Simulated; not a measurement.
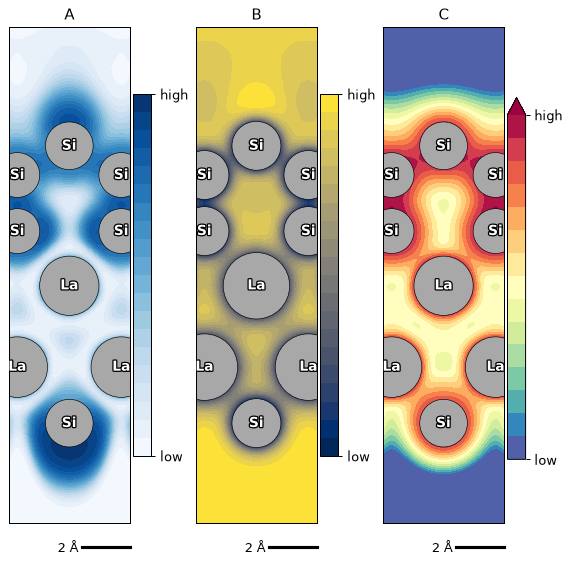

LaSi₂ (slab): 3 fields on the (010) plane of the calculation cell, a cut from vacuum to vacuum, with unlabelled colour scales. Grey discs cover the atomic cores.

The calculation used an electronic-structure code, DFT r2SCAN, scalar-relativistic, plane waves, PAW.

### The panels show electron localisation function, electrostatic potential energy of an electron and valence pseudo-density in some order. Assign them.

Panel A: electron localisation function. Panel B: electrostatic potential energy of an electron (low next to the atoms, rising into the space between them). Panel C: valence pseudo-density. From the grid: Si–Si (2.36 Å): ρ is about 0.5 e/Å³ halfway; the ELF peaks at about 0.85 between the atoms. Si–Si (2.51 Å): ρ at the midpoint is about 0.39 e/Å³; the ELF peaks at about 0.75 between the atoms.

Timing: the r2SCAN relaxation behind this (12 atoms in its input) took 9.4 min of wall time on 2 threads of Arm Neoverse V1, with a peak memory of 1.9 GiB. The host was shared, so the time is rough. The program was a development build.
